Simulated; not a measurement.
## Single-point calculation, with input and output: YbFe$_{2}$

System: YbFe$_{2}$ (6 atoms in the cell).
Method: DFT, PBE, plane waves, PAW, spin-polarised.

The structure was built on a prototype by a generator; it need not be a known phase. Some settings of this run were made unusual or wrong on purpose. Figures and captions count atoms from 1; the log counts them from 0 in places.

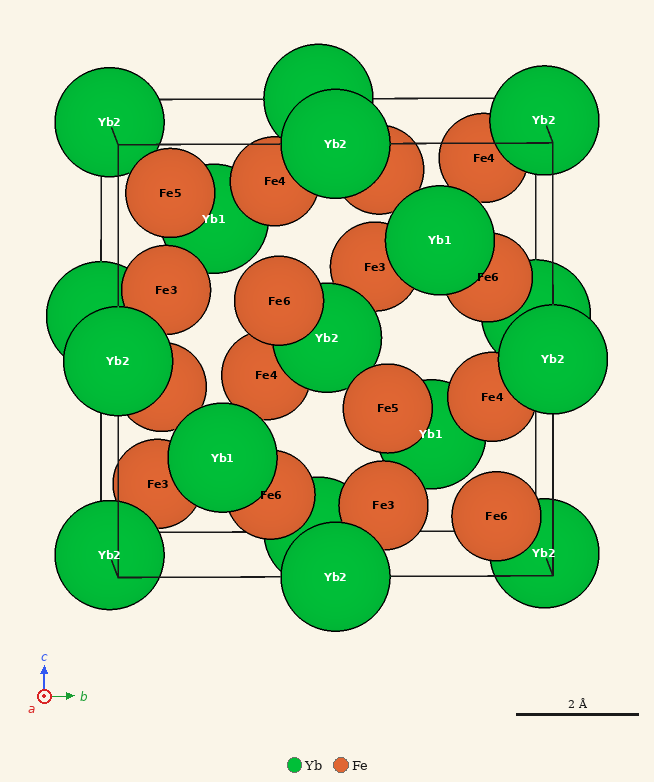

The structure as given in the input (spheres-only view of the cell 4 times as large as that of the calculation, set on its symmetry axes, seen at an oblique angle; atoms are numbered from 1 in the order of the input). An atom can appear more than once, as a periodic image.

## The input
```yaml
crystal:
  lattice:
    - [0.0, 3.5869486144, 3.5869486144]
    - [3.5869486144, 0.0, 3.5869486144]
    - [3.5869486144, 3.5869486144, 0.0]
  atoms:
    - { symbol: Yb, position: [0.75, 0.75, 0.75], spin: 0.19 }
    - { symbol: Yb, position: [0.5, 0.5, 0.5], spin: 0.19 }
    - { symbol: Fe, position: [0.125, 0.125, 0.125], spin: 2.26 }
    - { symbol: Fe, position: [0.625, 0.125, 0.125], spin: 2.26 }
    - { symbol: Fe, position: [0.125, 0.625, 0.125], spin: 2.26 }
    - { symbol: Fe, position: [0.125, 0.125, 0.625], spin: 2.26 }
basis:
  ecutwfc: 420
kpoints:
  mp_grid: { grid: [8, 7, 9] }
hamiltonian:
  xc: pbe
scf:
  occupations: { method: gaussian, width: 0.05 }
  max_iter: 50
output:
  forces: true
  eigenvalues: true
  stress: true
magnetization:
  spin_polarized: true
```

Hardware: 8 threads of Intel Xeon (Granite Rapids), 32 GiB of memory available, shared host.

Command:
```bash
dft run input.yaml --threads 8 --pin off --max-ram 14336MiB --backend cpu --events-out ev --progress --plain --runs-dir out
```

## Log
```
Warning: crystal.symmetry: narrowed to the stabiliser of the k-point mesh — unitary ops 48 → 2; excluded 46 operations that carry a point of the 8×7×9 mesh (shift [0, 0, 0]) off the mesh (the run samples exactly the mesh kpoints.mp_grid names, as under crystal.symmetry.detect: false, and its converged state has the mesh's symmetry, not the crystal's; ε∞, the Born charges and the force constants of a linear response (`dielectric:` by the response, `phonons.method: dfpt`) are averaged over those of the crystal's operations that the state keeps within a tolerance, where `mesh_tensors`, `unaveraged_element` or `gamma_mean_max_change_ev_ang2` stands beside them; a row that `dielectric.field_direction` solves alone is averaged likewise, with nothing beside; a Γ-centred mesh of equal divisions is mapped onto itself by every operation and keeps the whole group, as does a half-shifted one under kpoints.further_shifts: images)
Warning: where an SCF of this run starts from atoms to list the orders of its open shells, Yb (sites 0, 1, from 0) starts with 0.44 μB on its 4f shell, in the place of the 0.19 μB that the deck gives it: an open f shell starts with all that it can hold by Hund's first rule. To start from spheres of the given moment, type scf.initial_density.shell_occupations: []
Engine: dft, x86_64-unknown-linux-gnu
Pseudopotentials: kind: paw
Pseudopotential: Yb, paw, valence charge 24, recommended cutoff 420 eV (normal), Yb.paw
Pseudopotential: Fe, paw, valence charge 16, recommended cutoff 420 eV (normal), Fe.paw
Functional definition: PBE
  parameter kappa = 0.804
  parameter beta = 0.06672455060314922
  exchange = pbe_x(kappa = kappa, mu = beta*pi^2/3)
  correlation = pbe_c(beta = beta)
Crystal: 6 atoms, lattice volume = 92.301 Å³
Basis set: ecut = 420 eV, 1807 PW (Γ), exchange–correlation on 72×72×72 points (8 copies of the dense FFT grid, shifted against one another)
Bands: 73, of which v1, the nominal top of the filled ones, is band 56 counted from 1 (55 counted from 0)
Symmetry: 2 space group operations
k-points: 253 of 504
Non-local potential: Yb, projectors of the file, l = 0: 3, l = 1: 2, l = 2: 2, l = 3: 3
Non-local potential: Fe, projectors of the file, l = 0: 3, l = 1: 2, l = 2: 3, l = 3: 1
PAW form: soft (Blöchl's): semilocal exchange-correlation on the pseudo side does not see the compensation charge
PAW one-centre angular grid: Yb, 590 points (default); XC on 64 Gauss nodes
PAW one-centre angular grid: Fe, 590 points (default); XC on 64 Gauss nodes
Initial density: superposition of atomic densities (chi_scale 0.1, normalization cell)
Starting moments: Σ|m| = 9.42 μB on 6 of 6 sites
Initial wavefunctions: pseudopotential atomic-orbital guess
Functional: x = pbe(κ = 0.804, μ = 0.2195149727645171), c = pbe(β = 0.06672455060314922)
SCF iter   1: F=—  HF=-45511.389274 eV  |F-HF|=—  |Δ(HF+E_count)|=         —  Δρ=8.41e-2 (↑8.41e-2 ↓2.85e-2)  dr2=5.68e0  dr2_m=1.44e0  M=6.561 μB ∫|m|=7.258 μB  β_m=0.30  ethr=3.10e-3  ⟨swp⟩=5.6  Hψ=153614  notcnv=0  defer=17
Mixer restart at iter 1: flushing history
preconditioner: auto → Kerker (q_TF=auto, 2.818 Å⁻¹)  [metal: Δε(μ)=0.000 eV  Ē_g=8.339 eV  σ=0.050 eV  W_gap=0.00  n_scr=26 (ndim 8)  ℏωp=33.7 eV  f_vac=0.000  D(μ)=14.31/eV (n_scr^D=258)]
spin=Collinear: Kerker preconditioning applied to the charge; magnetization (m = ρ↑ − ρ↓) channel mixes plain (no charge-response kernel on spin).
SCF iter   2: F=—  HF=-45509.364381 eV  |F-HF|=—  |Δ(HF+E_count)|=    2.02e0  Δρ=1.95e-2 (↑1.95e-2 ↓1.76e-2)  dr2=1.41e0  dr2_m=1.38e-1  M=7.815 μB ∫|m|=8.541 μB  β_m=0.32  ethr=3.10e-3  ⟨swp⟩=3.4  Hψ=66725  notcnv=0  defer=3910
SCF iter   3: F=—  HF=-45510.132452 eV  |F-HF|=—  |Δ(HF+E_count)|=   7.68e-1  Δρ=1.68e-2 (↑1.68e-2 ↓1.48e-2)  dr2=1.65e0  dr2_m=6.89e-2  M=7.925 μB ∫|m|=8.762 μB  β_m=0.66  ethr=1.26e-3  ⟨swp⟩=2.6  Hψ=51505  notcnv=0  defer=3886
SCF iter   4: F=—  HF=-45511.513965 eV  |F-HF|=—  |Δ(HF+E_count)|=    1.38e0  Δρ=1.14e-2 (↑9.00e-3 ↓1.14e-2)  dr2=9.71e-1  dr2_m=1.20e-2  M=7.520 μB ∫|m|=8.671 μB  β_m=0.73  ethr=1.26e-3  ⟨swp⟩=3.1  Hψ=66960  notcnv=0  defer=3886
SCF iter   5: F=—  HF=-45511.526411 eV  |F-HF|=—  |Δ(HF+E_count)|=   1.24e-2  Δρ=1.18e-2 (↑6.10e-3 ↓1.18e-2)  dr2=6.87e-1  dr2_m=1.19e-2  M=7.239 μB ∫|m|=8.639 μB  β_m=0.75  ethr=8.67e-4  ⟨swp⟩=3.6  Hψ=73229  notcnv=0  defer=3904
SCF iter   6: F=—  HF=-45511.342148 eV  |F-HF|=—  |Δ(HF+E_count)|=   1.84e-1  Δρ=1.37e-2 (↑1.37e-2 ↓9.05e-3)  dr2=3.57e-1  dr2_m=1.43e-2  M=6.575 μB ∫|m|=8.266 μB  β_m=0.87  ethr=6.14e-4  ⟨swp⟩=3.4  Hψ=66672  notcnv=0  defer=3904
SCF iter   7: F=—  HF=-45511.397264 eV  |F-HF|=—  |Δ(HF+E_count)|=   5.51e-2  Δρ=4.77e-3 (↑3.47e-3 ↓4.77e-3)  dr2=3.81e-2  dr2_m=6.04e-3  M=6.802 μB ∫|m|=8.454 μB  β_m=0.93  ethr=3.19e-4  ⟨swp⟩=3.1  Hψ=61422  notcnv=0  defer=3886
SCF iter   8: F=—  HF=-45511.419701 eV  |F-HF|=—  |Δ(HF+E_count)|=   2.24e-2  Δρ=2.92e-3 (↑8.62e-4 ↓2.92e-3)  dr2=8.18e-3  dr2_m=1.40e-3  M=6.906 μB ∫|m|=8.522 μB  β_m=0.97  ethr=3.40e-5  ⟨swp⟩=2.1  Hψ=62465  notcnv=0  defer=3886
SCF iter   9: F=—  HF=-45511.426162 eV  |F-HF|=—  |Δ(HF+E_count)|=   6.46e-3  Δρ=2.10e-3 (↑2.10e-3 ↓1.90e-3)  dr2=9.06e-3  dr2_m=6.67e-4  M=6.874 μB ∫|m|=8.475 μB  β_m=0.70  ethr=7.31e-6  ⟨swp⟩=2.3  Hψ=72675  notcnv=0  defer=3868
SCF iter  10: F=—  HF=-45511.425058 eV  |F-HF|=—  |Δ(HF+E_count)|=   1.10e-3  Δρ=8.71e-4 (↑2.79e-4 ↓8.71e-4)  dr2=9.43e-4  dr2_m=1.74e-4  M=6.871 μB ∫|m|=8.470 μB  β_m=0.81  ethr=7.31e-6  ⟨swp⟩=2.0  Hψ=68385  notcnv=0  defer=3880
SCF iter  11: F=—  HF=-45511.425438 eV  |F-HF|=—  |Δ(HF+E_count)|=   3.80e-4  Δρ=3.06e-4 (↑1.38e-4 ↓3.06e-4)  dr2=9.26e-5  dr2_m=1.62e-5  M=6.837 μB ∫|m|=8.433 μB  β_m=0.84  ethr=8.42e-7  ⟨swp⟩=2.2  Hψ=65118  notcnv=0  defer=3883
SCF iter  12: F=—  HF=-45511.425498 eV  |F-HF|=—  |Δ(HF+E_count)|=   5.97e-5  Δρ=4.06e-4 (↑4.06e-4 ↓8.53e-5)  dr2=1.80e-4  dr2_m=2.84e-5  M=6.827 μB ∫|m|=8.425 μB  β_m=0.84  ethr=8.27e-8  ⟨swp⟩=2.5  Hψ=67355  notcnv=0  defer=3883
SCF iter  13: F=—  HF=-45511.425497 eV  |F-HF|=—  |Δ(HF+E_count)|=   1.22e-6  Δρ=8.23e-5 (↑8.23e-5 ↓5.11e-5)  dr2=2.21e-5  dr2_m=7.22e-7  M=6.830 μB ∫|m|=8.426 μB  β_m=0.84  ethr=8.27e-8  ⟨swp⟩=2.0  Hψ=55420  notcnv=0  defer=3883
SCF iter  14: F=—  HF=-45511.425489 eV  |F-HF|=—  |Δ(HF+E_count)|=   7.85e-6  Δρ=9.26e-5 (↑4.90e-5 ↓9.26e-5)  dr2=1.09e-5  dr2_m=9.86e-7  M=6.833 μB ∫|m|=8.427 μB  β_m=0.73  ethr=1.98e-8  ⟨swp⟩=2.6  Hψ=69242  notcnv=0  defer=3883
SCF iter  15: F=—  HF=-45511.425493 eV  |F-HF|=—  |Δ(HF+E_count)|=   3.69e-6  Δρ=6.00e-5 (↑2.73e-5 ↓6.00e-5)  dr2=4.70e-6  dr2_m=4.99e-7  M=6.833 μB ∫|m|=8.428 μB  β_m=0.87  ethr=9.70e-9  ⟨swp⟩=2.0  Hψ=58896  notcnv=0  defer=3883
SCF iter  16: F=—  HF=-45511.425495 eV  |F-HF|=—  |Δ(HF+E_count)|=   2.90e-6  Δρ=1.05e-5 (↑1.05e-5 ↓9.39e-6)  dr2=2.09e-7  dr2_m=1.94e-8  M=6.832 μB ∫|m|=8.427 μB  β_m=0.85  ethr=4.20e-9  ⟨swp⟩=2.0  Hψ=59577  notcnv=0  defer=3883
SCF iter  17: F=—  HF=-45511.425495 eV  |F-HF|=—  |Δ(HF+E_count)|=   1.17e-8  Δρ=5.69e-6 (↑5.69e-6 ↓3.53e-6)  dr2=5.45e-8  dr2_m=2.94e-9  M=6.832 μB ∫|m|=8.427 μB  β_m=0.70  ethr=1.86e-10  ⟨swp⟩=2.3  Hψ=65399  notcnv=0  defer=3883
SCF iter  18: F=—  HF=-45511.425495 eV  |F-HF|=—  |Δ(HF+E_count)|=   1.05e-8  Δρ=2.60e-6 (↑2.60e-6 ↓1.44e-6)  dr2=1.04e-8  dr2_m=7.68e-10  M=6.832 μB ∫|m|=8.427 μB  β_m=0.65  ethr=4.87e-11  ⟨swp⟩=2.1  Hψ=62492  notcnv=0  defer=3883
SCF iter  19: F=-45511.425495 eV  HF=-45511.425495 eV  |F-HF|=5.01e-9  |Δ(HF+E_count)|=  4.95e-10  Δρ=1.56e-6 (↑8.50e-7 ↓1.56e-6)  dr2=5.69e-9  dr2_m=2.48e-10  M=6.832 μB ∫|m|=8.427 μB  ethr=9.24e-12  ⟨swp⟩=11.0  Hψ=189120  notcnv=0
SCF 1 converged in 19 iterations: F = -45511.425495 eV  dr2 = 5.69e-9
  greatest PAW one-centre occupation: 1.001 electrons in one spin orbital (limit 2), on the Fe atom at site 2 (counted from 0), in its partial waves of l = 1
```

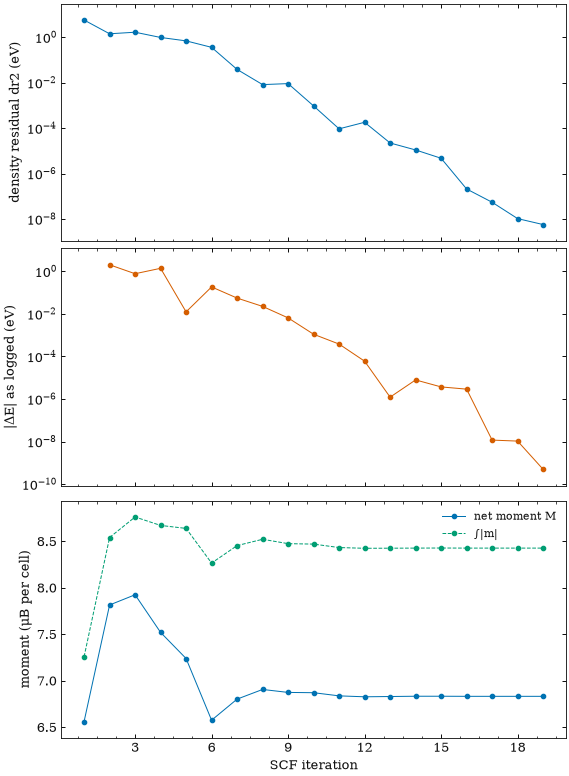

Convergence of the self-consistent field: density residual dr2, size of the energy change and magnetic moment against the SCF iteration. The residual falls almost steadily, with no more than small rises. The net moment goes from 6.6 to 6.8 μB per cell, with excursions between 6.6 and 7.9 on the way.

```
SCF converged after 19 iterations
Magnetization: 6.8323 μB (59.4162 up, 52.5838 down)
Absolute magnetization: 8.4628 μB (∫|ρ↑−ρ↓|, with the PAW one-centre terms)
Spin contamination: 0.4075 ħ² per cell (⟨S²⟩ above its minimum at these occupations)
Per-site moments (μB) at R_I (Å): [(0.11617184680844016, 1.22683302805078), (0.11617184680844007, 1.22683302805078), (1.7804081432267351, 1.0462467217165963), (1.7779515245473978, 1.0462467217165963), (1.7721544562474882, 1.0462467217165963), (1.7730773648935543, 1.0462467217165963)]
Free energy (F): -45511.425495 eV
Harris-Foulkes:  -45511.425495 eV  (|F-HF|=5.01e-9)
Internal energy: -45511.408543 eV  (E = F + TS)
E sigma→0 (E₀):  -45511.417019 eV
Entropy (-TS):   -0.016953 eV (-2.825 meV/atom)
Fermi energy:    17.380541 eV
--- Per-component energies (eV) ---
  E_band       = -570.404754
  E_kinetic    = 2142.348430
  E_local      = -18807.014866  (includes V_loc(G=0)·N_el)
  E_nonlocal   = 1929.835348
  E_hartree    = 8062.025409
  E_xc         = -809.332472
  E_vxc        = -1028.624123  (∫ρ·V_xc dr)
  E_paw        = -20151.584663  (= ΣΔE_a)
  E_vpaw       = -931.008788  (= ΣTr[D̂ρ^β])
  E_aug_tail   = 0.003298  (compensation charges beyond the density's cutoff)
  E_ewald      = -17877.689027
  E_smearing   = -0.016953  (= −TS)
  E_closure    = 0.000000  (closes the sum)
  Σ components = -45511.425495   (vs F -45511.425495, Δ=0.00e0)
--- Forces (eV/Å), atoms counted from 1 ---
  atom   1  Yb     0.00042946     0.00140369    -0.00107275
  atom   2  Yb    -0.00042946    -0.00140369     0.00107275
  atom   3  Fe     0.00000000     0.00000000     0.00000000
  atom   4  Fe     0.00000000     0.00000000     0.00000000
  atom   5  Fe     0.00000000     0.00000000     0.00000000
  atom   6  Fe     0.00000000     0.00000000     0.00000000
  max |Σ_I F_I| component: 0.00e0 eV/Å
--- Stress (GPa, compression-positive) ---
       -0.101060       0.016856      -0.005759
        0.016856      -0.119296       0.009826
       -0.005759       0.009826      -0.112147
  P = ⅓ Tr σ = -0.1108 GPa (-1.108 kbar)
--- Band table (eV; the first three rows and the last of 506) ---
  k-point 0 ↑: bands = ["-70.1723", "-70.1284", "-70.1263", "-70.1247", "-36.3965", "-36.2733", "-36.2728", "-36.2719", "-36.2366", "-36.2360", "-36.1257", "-36.1250", "-36.1238", "-36.0662", "-36.0650", "-36.0645", "-33.6921", "-33.5853", "-6.1328", "-6.1326", "-6.1324", "-5.6896", "-5.6894", "-5.6892", "10.3666", "13.3265", "13.9647", "13.9649", "13.9655", "14.8432", "14.8440", "14.8447", "14.9207", "14.9217", "16.3881", "16.3897", "16.3910", "16.3998", "16.4007", "16.4012", "16.5180", "16.5193", "16.7806", "16.7807", "16.7814", "16.8093", "16.8955", "16.9161", "16.9165", "16.9171", "17.0002", "17.0005", "17.0012", "17.0027", "17.0030", "17.0033", "17.6153", "17.6157", "17.8649", "17.8668", "17.8677", "18.2004", "18.2009", "18.2013", "18.7172", "20.5205", "20.5209", "20.5213", "24.9272", "25.2945", "25.2948", "26.4062", "26.4064"]
  k-point 1 ↑: bands = ["-70.1713", "-70.1285", "-70.1268", "-70.1252", "-36.3903", "-36.2713", "-36.2704", "-36.2691", "-36.2352", "-36.2344", "-36.1285", "-36.1269", "-36.1252", "-36.0730", "-36.0673", "-36.0662", "-33.6895", "-33.5877", "-6.1391", "-6.1390", "-6.1321", "-5.6925", "-5.6827", "-5.6826", "10.5111", "13.3749", "13.9908", "13.9971", "13.9979", "14.7744", "14.8503", "14.8516", "14.9441", "14.9446", "16.3090", "16.3097", "16.3143", "16.3682", "16.3806", "16.3810", "16.4806", "16.4821", "16.7939", "16.7947", "16.7993", "16.8023", "16.8579", "16.9134", "16.9235", "16.9239", "16.9329", "16.9333", "16.9804", "16.9809", "16.9985", "17.0042", "17.4080", "17.4088", "17.8657", "17.9003", "18.0133", "18.0136", "18.4094", "18.5322", "18.5327", "20.4862", "20.4866", "20.9901", "25.1686", "25.1688", "25.2247", "26.1963", "26.4377"]
  k-point 2 ↑: bands = ["-70.1685", "-70.1293", "-70.1283", "-70.1256", "-36.3741", "-36.2646", "-36.2645", "-36.2627", "-36.2295", "-36.2283", "-36.1379", "-36.1363", "-36.1253", "-36.0969", "-36.0701", "-36.0690", "-33.6822", "-33.5944", "-6.1543", "-6.1542", "-6.1341", "-5.6973", "-5.6663", "-5.6662", "10.9263", "13.4791", "14.0695", "14.0861", "14.0870", "14.5933", "14.8658", "14.8674", "15.0297", "15.0301", "16.0535", "16.1015", "16.1017", "16.2601", "16.2604", "16.3233", "16.4362", "16.4376", "16.6160", "16.7944", "16.8101", "16.8107", "16.8414", "16.8491", "16.8495", "16.9003", "16.9066", "16.9073", "16.9617", "16.9622", "16.9786", "16.9927", "17.1015", "17.1020", "17.1815", "17.8657", "18.3255", "18.5212", "18.5215", "18.9475", "18.9480", "20.3924", "20.3927", "21.6032", "24.8623", "24.8626", "25.2882", "25.8113", "26.5579"]
  k-point 252 ↓: bands = ["-68.0932", "-68.0895", "-68.0672", "-68.0661", "-34.3381", "-34.3226", "-34.2027", "-34.1969", "-34.1808", "-34.1703", "-34.1586", "-34.1540", "-34.1334", "-34.1269", "-34.0822", "-34.0804", "-33.5865", "-33.5805", "-6.2843", "-6.2790", "-5.9692", "-5.9374", "-5.6016", "-5.5974", "13.2701", "13.5320", "14.7818", "14.9130", "15.8374", "15.8763", "16.0694", "16.1053", "16.1555", "16.2261", "16.5227", "16.5551", "16.5852", "16.6324", "16.7406", "16.7594", "16.9799", "16.9959", "17.0583", "17.0783", "17.0854", "17.0993", "17.2010", "17.2161", "17.2216", "17.2334", "17.2938", "17.3070", "17.3130", "17.3290", "17.5728", "17.5953", "18.3545", "18.3607", "18.5820", "18.6368", "19.0830", "19.1289", "20.6621", "20.7104", "20.9458", "21.0156", "21.6813", "22.0793", "23.4972", "23.8798", "24.1433", "24.2520", "25.9452"]
```

## Outcome

```json
{"quantity": "outcome", "value": "converged"}
{"quantity": "space group (tolerance 0.01 Å)", "value": "Fd-3m (227)"}
{"quantity": "electrons treated", "value": "112"}
{"quantity": "free energy", "value": "−45511.4255 eV"}
{"quantity": "Fermi energy", "value": "17.381 eV"}
{"quantity": "gap on the k-point mesh", "value": "none (metallic)"}
{"quantity": "net moment of the cell", "value": "6.83 μB"}
{"quantity": "integrated absolute moment", "value": "8.46 μB"}
{"quantity": "pressure", "value": "−0.11 GPa"}
{"quantity": "largest force (length of the vector)", "value": "0.002 eV/Å"}
{"quantity": "wall time", "value": "37 s (CPU time 4.5 min)"}
{"quantity": "peak memory", "value": "2.5 GiB"}
```

This input holds a deliberate fault: a mesh that breaks the symmetry (`kpoints.mp_grid.grid`). It hardly changed the energy here: the run converged to that of the sound run within 1 meV per atom. The program warns: the k-point mesh lowers the symmetry that the run can use.
